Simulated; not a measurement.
# Sr2NiTeO6: a trial structure relaxed

Where does Sr2NiTeO6 go from the start given, K2NaCrF6 type (Fm-3m, No. 225)?

Method: DFT PBE, scalar-relativistic, plane waves, PAW.

**1. The structure to begin with**

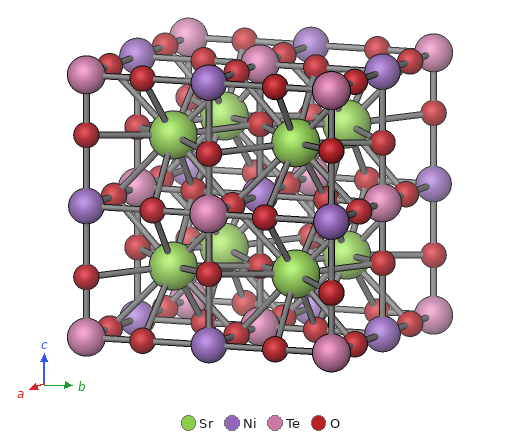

The starting structure, seen slightly off an axis (strontium green, nickel purple, tellurium pink, oxygen red). Atoms on the faces are drawn again on the opposite ones. The cell drawn here is the conventional one.

Structure file:

```cif
data_structure
_symmetry_space_group_name_H-M 'P 1'
_symmetry_Int_Tables_number 1
_cell_length_a 5.5673
_cell_length_b 5.5673
_cell_length_c 5.5673
_cell_angle_alpha 60.000
_cell_angle_beta 60.000
_cell_angle_gamma 60.000
_cell_volume 122.01
loop_
_atom_site_label
_atom_site_type_symbol
_atom_site_fract_x
_atom_site_fract_y
_atom_site_fract_z
_atom_site_occupancy
Sr1 Sr 0.25000 0.25000 0.25000 1
Sr2 Sr 0.75000 0.75000 0.75000 1
Ni1 Ni 0.50000 0.50000 0.50000 1
Te1 Te 0.00000 0.00000 0.00000 1
O1 O 0.77070 0.22930 0.22930 1
O2 O 0.22930 0.77070 0.22930 1
O3 O 0.22930 0.77070 0.77070 1
O4 O 0.77070 0.22930 0.77070 1
O5 O 0.22930 0.22930 0.77070 1
O6 O 0.77070 0.77070 0.22930 1
```

**2. A first look at the start**

input.yaml reads:

```yaml
crystal:
  lattice:
    - [0.0, 3.9366455821, 3.9366455821]
    - [3.9366455821, 0.0, 3.9366455821]
    - [3.9366455821, 3.9366455821, 0.0]
  atoms:
    - { symbol: Sr, position: [0.25, 0.25, 0.25] }
    - { symbol: Sr, position: [0.75, 0.75, 0.75] }
    - { symbol: Ni, position: [0.5, 0.5, 0.5], spin: 2.0 }
    - { symbol: Te, position: [0.0, 0.0, 0.0] }
    - { symbol: O, position: [0.7707, 0.2293, 0.2293] }
    - { symbol: O, position: [0.2293, 0.7707, 0.2293] }
    - { symbol: O, position: [0.2293, 0.7707, 0.7707] }
    - { symbol: O, position: [0.7707, 0.2293, 0.7707] }
    - { symbol: O, position: [0.2293, 0.2293, 0.7707] }
    - { symbol: O, position: [0.7707, 0.7707, 0.2293] }
basis:
  ecutwfc: 420
kpoints:
  mp_grid: { grid: [4, 4, 4] }
hamiltonian:
  xc: pbe
scf:
  occupations: { method: gaussian, width: 0.1 }
  lower_state_search: "off"
output:
  forces: true
  stress: true
  eigenvalues: true
  populations: true
magnetization:
  spin_polarized: true
```

Command:

```sh
$ dft run input.yaml --threads 1 --pin off --max-ram 2560MiB --backend cpu --events-out ev --progress --plain --runs-dir out
```

What it wrote, cut to the lines that bear on the results:

```text
[...]
SCF converged after 13 iterations
an eigenvalue changed by more than its tolerance at an iteration that met the thresholds in force, so the SCF went on 1 time: the last check found none over its tolerance
Magnetization: 2.0000 μB (46.0000 up, 44.0000 down)
Absolute magnetization: 2.0562 μB (∫|ρ↑−ρ↓|, with the PAW one-centre terms)
Spin contamination: 0.0021 ħ² per cell (⟨S²⟩ above its minimum at these occupations)
[...]
Free energy (F): -23313.963863 eV
[...]
E sigma→0 (E₀):  -23313.963862 eV
Entropy (-TS):   -0.000000 eV (-0.000 meV/atom)
Fermi energy:    11.153263 eV
[...]
--- Forces (eV/Å), atoms counted from 1 ---
  atom   1  Sr     0.00000000     0.00000000     0.00000000
[...]
  atom   8  O     -0.00000000    -5.03746456     0.00000000
[...]
--- Stress (GPa, compression-positive) ---
       19.464672       0.000000       0.000000
        0.000000      19.464672       0.000000
       -0.000000       0.000000      19.464672
  P = ⅓ Tr σ = 19.4647 GPa (194.647 kbar)
--- Band table (eV; the first three rows and the last of 16) ---
[...]
--- Löwdin populations: 10 sites ---
  site symbol       q [e]    m [muB]
     0     Sr      8.2966    -0.0012
     1     Sr      8.2966    -0.0012
     2     Ni     16.8173     1.5995
     3     Te     13.0921     0.0136
     4      O      7.0920     0.0639
     5      O      7.0920     0.0639
     6      O      7.0920     0.0639
     7      O      7.0920     0.0639
     8      O      7.0920     0.0639
     9      O      7.0920     0.0639
  spilling = 0.010504 (of n_electrons = 90.000000)
```

It took 15 s on 1 thread of Arm Neoverse V2, shared host; peak memory 0.48 GiB.

By site:

```
atom  moment in the atom's sphere (μB)  Löwdin electrons
 Sr1                              0.00              8.30
 Sr2                              0.00              8.30
 Ni3                              1.62             16.82
 Te4                              0.01             13.09
  O5                              0.05              7.09
  O6                              0.05              7.09
  O7                              0.05              7.09
  O8                              0.05              7.09
  O9                              0.05              7.09
 O10                              0.05              7.09
```

The Löwdin counts miss 0.95 of the 90 electrons, which the atomic orbitals do not span, so they are no charges.

The probe gives pressure 19.5 GPa, largest force 5.04 eV/Å, gap on this mesh 0.61 eV. With stress or forces this large, a rough relaxation on a coarse mesh goes ahead of the careful one.

**3. Rough relaxation on the coarse mesh**

Changes to input.yaml since step 2:

```diff
@@ -8,3 +8,3 @@
     - { symbol: Sr, position: [0.75, 0.75, 0.75] }
-    - { symbol: Ni, position: [0.5, 0.5, 0.5], spin: 2.0 }
+    - { symbol: Ni, position: [0.5, 0.5, 0.5], spin: 1.78 }
     - { symbol: Te, position: [0.0, 0.0, 0.0] }
@@ -32 +32,6 @@
   spin_polarized: true
+relax:
+  adjacent_minimum: "off"
+  f_tol: 0.04
+  max_steps: 70
+  cell: { stress_tol: 0.4 }
```

Command:

```sh
$ dft run input.yaml --threads 1 --pin off --max-ram 2560MiB --backend cpu --events-out ev --progress --plain --runs-dir out
```

What it wrote:

```text
Warning: RAYON_NUM_THREADS=1 ignored (pool sized by the plan → 1); use --threads N
Engine: dft, aarch64-unknown-linux-gnu
Pseudopotentials: kind: paw
Pseudopotential: Sr, paw, valence charge 10, recommended cutoff 420 eV (normal), Sr.paw
Pseudopotential: Ni, paw, valence charge 18, recommended cutoff 420 eV (normal), Ni.paw
Pseudopotential: Te, paw, valence charge 16, recommended cutoff 420 eV (normal), Te.paw
Pseudopotential: O, paw, valence charge 6, recommended cutoff 420 eV (normal), O.paw
Functional definition: PBE
  parameter kappa = 0.804
  parameter beta = 0.06672455060314922
  exchange = pbe_x(kappa = kappa, mu = beta*pi^2/3)
  correlation = pbe_c(beta = beta)
Crystal: 10 atoms, lattice volume = 122.014 Å³
Basis set: ecut = 420 eV, 2421 PW (Γ), exchange–correlation on 80×80×80 points (8 copies of the dense FFT grid, shifted against one another)
Bands: 56, of which v1, the nominal top of the filled ones, is band 45 counted from 1 (44 counted from 0)
Symmetry: 48 space group operations
Space group: Fm-3m (ITA 225), of the structure as read, at distance tolerance 5.0e-5 Å
Magnetic group: BNS 225.116 (UNI 1618), of the structure as read, at distance tolerance 5.0e-5 Å
k-points: 8 of 64
Non-local potential: Sr, projectors of the file, l = 0: 3, l = 1: 2, l = 2: 2
Non-local potential: Ni, projectors of the file, l = 0: 3, l = 1: 2, l = 2: 3, l = 3: 1
Non-local potential: Te, projectors of the file, l = 0: 2, l = 1: 2, l = 2: 2, l = 3: 2
Non-local potential: O, projectors of the file, l = 0: 2, l = 1: 2, l = 2: 1
PAW form: soft (Blöchl's): semilocal exchange-correlation on the pseudo side does not see the compensation charge
PAW one-centre angular grid: Sr, 110 points (default); XC on 64 Gauss nodes
PAW one-centre angular grid: Ni, 590 points (default); XC on 64 Gauss nodes
PAW one-centre angular grid: Te, 590 points (default); XC on 64 Gauss nodes
PAW one-centre angular grid: O, 110 points (default); XC on 64 Gauss nodes
Initial density: superposition of atomic densities (chi_scale 0.1, normalization cell, long waves kept (reshape's long-wave potential 0.01 eV rms))
Starting moments: Σ|m| = 1.78 μB on 1 of 10 sites
Initial wavefunctions: pseudopotential atomic-orbital guess
Functional: x = pbe(κ = 0.804, μ = 0.2195149727645171), c = pbe(β = 0.06672455060314922)
SCF iter   1: F=—  HF=-23321.237286 eV  |F-HF|=—  |Δ(HF+E_count)|=         —  Δρ=1.82e-1 (↑5.24e-2 ↓1.82e-1)  dr2=6.06e1  dr2_m=5.49e0  M=0.259 μB ∫|m|=0.288 μB  β_m=0.30  ethr=3.10e-3  ⟨swp⟩=9.0  Hψ=4219  notcnv=0
preconditioner: auto → Resta (q_TF=auto, 2.593 Å⁻¹)  ε∞=4.8  [insulator: Δε(μ)=0.103 eV  Ē_g=14.158 eV  σ=0.100 eV  W_gap=0.53  n_scr=26 (ndim 8)  ℏωp=27.7 eV  f_vac=0.000  D(μ)=7.41/eV (n_scr^D=64)  ε∞_Penn≈4.8]
spin=Collinear: Resta preconditioning applied to the charge; magnetization (m = ρ↑ − ρ↓) channel mixes plain (no charge-response kernel on spin).
SCF iter   2: F=—  HF=-23316.652566 eV  |F-HF|=—  |Δ(HF+E_count)|=    4.58e0  Δρ=7.37e-2 (↑5.11e-2 ↓7.37e-2)  dr2=1.11e1  dr2_m=4.71e-1  M=2.000 μB ∫|m|=2.069 μB  β_m=0.30  ethr=3.10e-3  ⟨swp⟩=3.7  Hψ=2087  notcnv=0  defer=61
SCF iter   3: F=—  HF=-23314.510263 eV  |F-HF|=—  |Δ(HF+E_count)|=    2.14e0  Δρ=3.54e-2 (↑2.23e-2 ↓3.54e-2)  dr2=2.80e0  dr2_m=1.96e-1  M=2.000 μB ∫|m|=2.034 μB  β_m=0.30  ethr=3.10e-3  ⟨swp⟩=3.1  Hψ=1914  notcnv=0  defer=68
SCF iter   4: F=—  HF=-23314.347876 eV  |F-HF|=—  |Δ(HF+E_count)|=   1.62e-1  Δρ=4.34e-2 (↑2.22e-2 ↓4.34e-2)  dr2=3.18e0  dr2_m=2.12e-1  M=1.927 μB ∫|m|=1.945 μB  β_m=0.30  ethr=3.10e-3  ⟨swp⟩=3.6  Hψ=2026  notcnv=0  defer=58
SCF iter   5: F=—  HF=-23313.958395 eV  |F-HF|=—  |Δ(HF+E_count)|=   3.89e-1  Δρ=1.61e-2 (↑9.38e-3 ↓1.61e-2)  dr2=4.51e-1  dr2_m=8.23e-2  M=2.000 μB ∫|m|=2.049 μB  β_m=0.30  ethr=3.10e-3  ⟨swp⟩=2.9  Hψ=1868  notcnv=0  defer=52
Mixer restart at iter 5: flushing history
spin-set hold released at iteration 5 (the charge has settled, or the pull on large starting moments outlasts its swing): the magnetisation degrees of freedom join the quasi-Newton model from the next iteration; the mixer history was flushed
SCF iter   6: F=—  HF=-23313.935698 eV  |F-HF|=—  |Δ(HF+E_count)|=   2.27e-2  Δρ=6.82e-3 (↑5.38e-3 ↓6.82e-3)  dr2=6.17e-2  dr2_m=3.14e-2  M=2.000 μB ∫|m|=2.045 μB  β_m=0.38  ethr=5.01e-4  ⟨swp⟩=2.0  Hψ=1281  notcnv=0  defer=59
SCF iter   7: F=—  HF=-23313.957593 eV  |F-HF|=—  |Δ(HF+E_count)|=   2.19e-2  Δρ=4.17e-3 (↑3.11e-3 ↓4.17e-3)  dr2=3.47e-2  dr2_m=9.21e-3  M=2.000 μB ∫|m|=2.050 μB  β_m=0.49  ethr=6.85e-5  ⟨swp⟩=2.1  Hψ=1034  notcnv=0  defer=59
SCF iter   8: F=—  HF=-23313.963405 eV  |F-HF|=—  |Δ(HF+E_count)|=   5.81e-3  Δρ=1.12e-3 (↑5.82e-4 ↓1.12e-3)  dr2=2.01e-3  dr2_m=2.63e-4  M=2.000 μB ∫|m|=2.055 μB  β_m=0.74  ethr=3.85e-5  ⟨swp⟩=2.0  Hψ=1214  notcnv=0  defer=59
SCF iter   9: F=—  HF=-23313.963860 eV  |F-HF|=—  |Δ(HF+E_count)|=   4.55e-4  Δρ=2.43e-4 (↑2.43e-4 ↓2.25e-4)  dr2=1.83e-4  dr2_m=2.86e-6  M=2.000 μB ∫|m|=2.057 μB  β_m=0.71  ethr=2.23e-6  ⟨swp⟩=2.0  Hψ=1343  notcnv=0  defer=65
SCF iter  10: F=—  HF=-23313.963838 eV  |F-HF|=—  |Δ(HF+E_count)|=   2.17e-5  Δρ=7.70e-5 (↑6.19e-5 ↓7.70e-5)  dr2=1.41e-5  dr2_m=5.11e-7  M=2.000 μB ∫|m|=2.057 μB  β_m=0.71  ethr=2.03e-7  ⟨swp⟩=2.0  Hψ=1535  notcnv=0  defer=65
SCF iter  11: F=—  HF=-23313.963861 eV  |F-HF|=—  |Δ(HF+E_count)|=   2.31e-5  Δρ=3.89e-5 (↑2.32e-5 ↓3.89e-5)  dr2=2.91e-6  dr2_m=1.59e-7  M=2.000 μB ∫|m|=2.057 μB  β_m=0.85  ethr=1.56e-8  ⟨swp⟩=2.0  Hψ=1179  notcnv=0  defer=65
SCF iter  12: F=—  HF=-23313.963863 eV  |F-HF|=—  |Δ(HF+E_count)|=   1.06e-6  Δρ=7.52e-6 (↑7.52e-6 ↓5.09e-6)  dr2=1.13e-7  dr2_m=5.15e-9  M=2.000 μB ∫|m|=2.057 μB  β_m=0.87  ethr=3.23e-9  ⟨swp⟩=2.0  Hψ=1171  notcnv=0  defer=65
SCF iter  13: F=-23313.963863 eV  HF=-23313.963863 eV  |F-HF|=2.72e-9  |Δ(HF+E_count)|=   4.32e-8  Δρ=2.31e-6 (↑8.68e-7 ↓2.31e-6)  dr2=9.16e-9  dr2_m=1.00e-9  M=2.000 μB ∫|m|=2.057 μB  ethr=1.11e-10  ⟨swp⟩=12.6  Hψ=4554  notcnv=0
SCF 1 converged in 13 iterations: F = -23313.963863 eV  dr2 = 9.16e-9
relax step   1: F+E_penalty+E_count = -23313.96386257 eV  Δ(F+E_penalty+E_count) = +0.000e0 eV  max|allowed force component| = 5.037e0 eV/Å  Δτ_max = 0.0000 Å  P = +19.465 GPa  Ω = 122.014 Å³  (13 SCF iters, dr2 threshold 1.00e-7 eV, accepted)
[... 17 lines left out ...]
relax step   2: F+E_penalty+E_count = -23315.57434029 eV  Δ(F+E_penalty+E_count) = -1.610e0 eV  max|allowed force component| = 1.103e0 eV/Å  Δτ_max = 0.0734 Å  P = +2.534 GPa  Ω = 127.380 Å³  energy of the carried Pulay correction = -2.050e-2 eV  (8 SCF iters, dr2 threshold 1.00e-6 eV, accepted)
[... 11 lines left out ...]
relax step   3: F+E_penalty+E_count = -23315.68018337 eV  Δ(F+E_penalty+E_count) = -1.058e-1 eV  max|allowed force component| = 2.562e-1 eV/Å  Δτ_max = 0.0271 Å  P = +1.352 GPa  Ω = 126.803 Å³  energy of the carried Pulay correction = -1.834e-2 eV  (6 SCF iters, dr2 threshold 1.00e-6 eV, accepted)
[... 11 lines left out ...]
relax step   4: F+E_penalty+E_count = -23315.68584964 eV  Δ(F+E_penalty+E_count) = -5.666e-3 eV  max|allowed force component| = 3.265e-2 eV/Å  Δτ_max = 0.0061 Å  P = +0.020 GPa  Ω = 127.636 Å³  energy of the carried Pulay correction = -2.145e-2 eV  (6 SCF iters, dr2 threshold 1.00e-6 eV, accepted)
[... 11 lines left out ...]
relax step   5: F+E_penalty+E_count = -23315.71298312 eV  Δ(F+E_penalty+E_count) = -2.713e-2 eV  max|allowed force component| = 3.078e-2 eV/Å  Δτ_max = 0.0000 Å  P = +0.331 GPa  Ω = 127.636 Å³  stress off target by 3.31e-1 GPa  SCF on the basis re-selected at this cell (its energy is not comparable with the rows above)  (6 SCF iters)
basis re-selected at this cell: Δ(F+E_penalty+E_count) = -2.713e-2 eV, ΔP = +0.311 GPa vs the last step (what re-selecting the basis moved, of the pressure what is left beyond the Pulay correction that the steps carried, after the strain that the cell walked since its last selection, with what the two solves' SCF thresholds leave and, on support functions, any second-order correction that the steps lacked; it is no measure of the basis error at this ecutwfc). This SCF's stress stands 3.31e-1 GPa from its target on what of the cell is left free (relax.cell.stress_tol is 4.00e-1 GPa) and its largest allowed force component is 3.08e-2 eV/Å (relax.f_tol is 4.00e-2 eV/Å): within both
SCF converged after 6 iterations
Magnetization: 1.9984 μB (45.9992 up, 44.0008 down)
Absolute magnetization: 2.0488 μB (∫|ρ↑−ρ↓|, with the PAW one-centre terms)
Spin contamination: 0.0038 ħ² per cell (⟨S²⟩ above its minimum at these occupations)
Per-site moments (μB) at R_I (Å): [(-0.0014802721956341891, 1.165857278208382), (-0.0014802721956342073, 1.165857278208382), (1.5632558952977686, 0.8478486211374799), (0.027142824684424853, 0.8005837869482889), (0.05274033860142727, 0.80058378694829), (0.052740338601427364, 0.80058378694829), (0.052740338601427225, 0.8005837869482889), (0.052740338601427295, 0.8005837869482889), (0.05274033860142728, 0.80058378694829), (0.052740338601427274, 0.8005837869482889)]
Free energy (F): -23315.712983 eV
Harris-Foulkes:  -23315.712983 eV  (|F-HF|=1.24e-10)
Internal energy: -23315.708479 eV  (E = F + TS)
E sigma→0 (E₀):  -23315.710731 eV
Entropy (-TS):   -0.004504 eV (-0.450 meV/atom)
Fermi energy:    10.521365 eV
--- Per-component energies (eV) ---
  E_band       = -710.488659
  E_kinetic    = 2006.400636
  E_local      = -9013.020756  (includes V_loc(G=0)·N_el)
  E_nonlocal   = 1025.839269
  E_hartree    = 3793.533147
  E_xc         = -999.375688
  E_vxc        = -1104.383900  (∫ρ·V_xc dr)
  E_paw        = -12638.189807  (= ΣΔE_a)
  E_vpaw       = -1212.411580  (= ΣTr[D̂ρ^β])
  E_aug_tail   = 0.015238  (compensation charges beyond the density's cutoff)
  E_ewald      = -7490.910519
  E_smearing   = -0.004504  (= −TS)
  E_closure    = -0.000000  (closes the sum)
  Σ components = -23315.712983   (vs F -23315.712983, Δ=0.00e0)
--- Forces (eV/Å), atoms counted from 1 ---
  atom   1  Sr     0.00000000     0.00000000     0.00000000
  atom   2  Sr    -0.00000000    -0.00000000     0.00000000
  atom   3  Ni     0.00000000    -0.00000000     0.00000000
  atom   4  Te     0.00000000    -0.00000000     0.00000000
  atom   5  O      0.03078160     0.00000000     0.00000000
  atom   6  O      0.00000000     0.03078160     0.00000000
  atom   7  O     -0.03078160    -0.00000000    -0.00000000
  atom   8  O     -0.00000000    -0.03078160    -0.00000000
  atom   9  O      0.00000000     0.00000000     0.03078160
  atom  10  O     -0.00000000    -0.00000000    -0.03078160
  max |Σ_I F_I| component: 2.72e-17 eV/Å
--- Stress (GPa, compression-positive) ---
        0.330586      -0.000000      -0.000000
       -0.000000       0.330586      -0.000000
       -0.000000      -0.000000       0.330586
  P = ⅓ Tr σ = 0.3306 GPa (3.306 kbar)
--- Band table (eV; the first three rows and the last of 16) ---
  k-point 0 ↑: bands = ["-93.7119", "-54.0883", "-54.0883", "-54.0883", "-28.0661", "-28.0661", "-27.9649", "-27.9649", "-27.9649", "-23.1158", "-23.0707", "-9.7354", "-7.5295", "-7.5295", "-7.5295", "-6.5064", "-6.5064", "-5.2868", "-5.2868", "-5.2868", "-5.0952", "-5.0952", "-5.0952", "-0.5202", "4.1136", "4.1136", "4.1136", "5.9254", "5.9254", "6.3901", "6.3901", "6.3901", "8.4591", "8.4591", "8.4591", "8.7192", "8.7192", "8.7192", "9.0556", "9.0556", "9.0556", "9.6052", "9.6052", "9.6052", "10.3381", "10.3381", "11.3423", "15.1603", "15.1603", "15.4255", "15.4255", "15.4255", "15.9569", "17.2489", "17.2489", "17.2489"]
[... 3 lines left out ...]
--- Relaxed structure (4 steps of the walk, 4 accepted, 1 SCFs on fresh bases) ---
  F+E_penalty+E_count = -23315.71298312 eV   max|allowed force component| = 3.078e-2 eV/Å   (the final SCF, on the basis selected at the relaxed cell)
  cell:  # Å, volume = 127.6355 Å³
    - [-1.078984835559648e-33, 3.996199777177624, 3.996199777177624]
    - [3.996199777177624, -2.547686016447788e-35, 3.996199777177624]
    - [3.996199777177624, 3.996199777177624, 1.1842759217081548e-34]
  atoms:
    - { symbol: Sr, position: [0.25, 0.25, 0.25] }
    - { symbol: Sr, position: [0.75, 0.75, 0.75] }
    - { symbol: Ni, position: [0.5, 0.5, 0.5] }
    - { symbol: Te, position: [8.923371346472932e-19, 3.4151174288970297e-19, -4.516768212412223e-19] }
    - { symbol: O, position: [0.7571681486540411, 0.24283185134595908, 0.24283185134595908] }
    - { symbol: O, position: [0.24283185134595908, 0.7571681486540411, 0.24283185134595908] }
    - { symbol: O, position: [0.24283185134595897, 0.7571681486540413, 0.7571681486540413] }
    - { symbol: O, position: [0.7571681486540413, 0.24283185134595897, 0.7571681486540413] }
    - { symbol: O, position: [0.24283185134595905, 0.24283185134595905, 0.7571681486540411] }
    - { symbol: O, position: [0.7571681486540413, 0.7571681486540413, 0.24283185134595897] }
--- Löwdin populations: 10 sites ---
  site symbol       q [e]    m [muB]
     0     Sr      8.2992    -0.0011
     1     Sr      8.2992    -0.0011
     2     Ni     16.8014     1.5465
     3     Te     13.4143     0.0426
     4      O      7.0467     0.0675
     5      O      7.0467     0.0675
     6      O      7.0467     0.0675
     7      O      7.0467     0.0675
     8      O      7.0467     0.0675
     9      O      7.0467     0.0675
  spilling = 0.010062 (of n_electrons = 90.000000)
```

It took 49 s on 1 thread of Arm Neoverse V2, shared host; peak memory 0.49 GiB.

Step by step:

```csv
step,E - E(step 1) (eV/cell),largest force component (eV/Å),pressure (GPa),volume (Å³)
1,0.0000,5.0375,19.46,122.01
2,-1.6105,1.1027,2.53,127.38
3,-1.7163,0.2562,1.35,126.80
4,-1.7220,0.0326,0.02,127.64
5,-1.7491,0.0308,0.33,127.64
```

Step 1 is the start. Step 5 repeats the geometry before it on a plane-wave basis chosen anew for that cell, so its energy need not be comparable with the rows above.

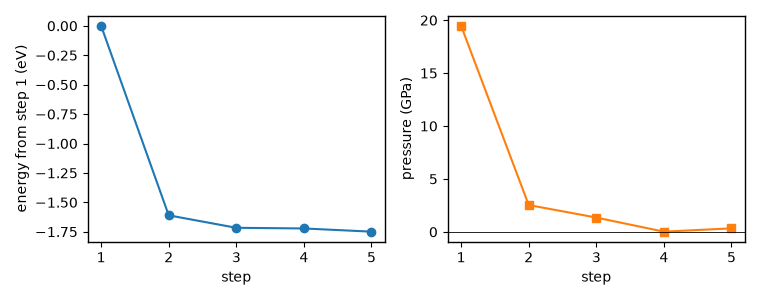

Energy and pressure along the relaxation.

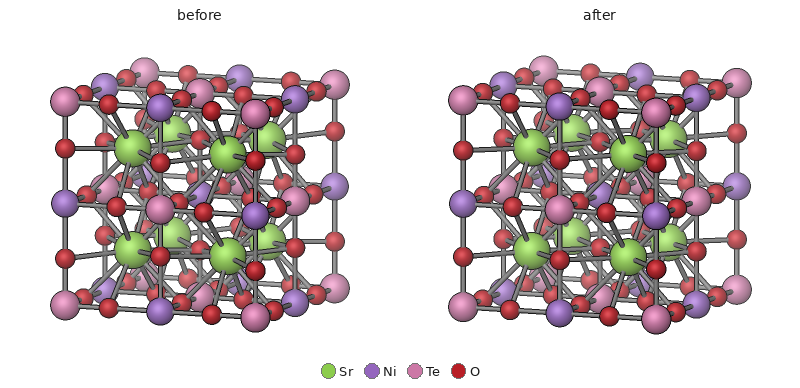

Before and after, at one scale.

Lengths and angles in the start's conventional setting:

|  | before | after | change |
| --- | --- | --- | --- |
| a (Å) | 7.873 | 7.992 | +1.5 % |
| b (Å) | 7.873 | 7.992 | +1.5 % |
| c (Å) | 7.873 | 7.992 | +1.5 % |
| volume (Å³/atom) | 12.20 | 12.76 | +4.6 % |
| shortest distance (Å) | 1.805 | 1.941 | +7.5 % |
| space group (0.01 Å) | Fm-3m | Fm-3m | same |

Forces and stress were held to the start's 48 operations: a distortion of lower symmetry was not tested.

Site by site:

```
atom  moment in the atom's sphere (μB)  Löwdin electrons
 Sr1                              0.00              8.30
 Sr2                              0.00              8.30
 Ni3                              1.56             16.80
 Te4                              0.03             13.41
  O5                              0.05              7.05
  O6                              0.05              7.05
  O7                              0.05              7.05
  O8                              0.05              7.05
  O9                              0.05              7.05
 O10                              0.05              7.05
```

The Löwdin counts miss 0.91 of the 90 electrons, which the atomic orbitals do not span, so they are no charges.

(Part 1 of 3 ends here.)
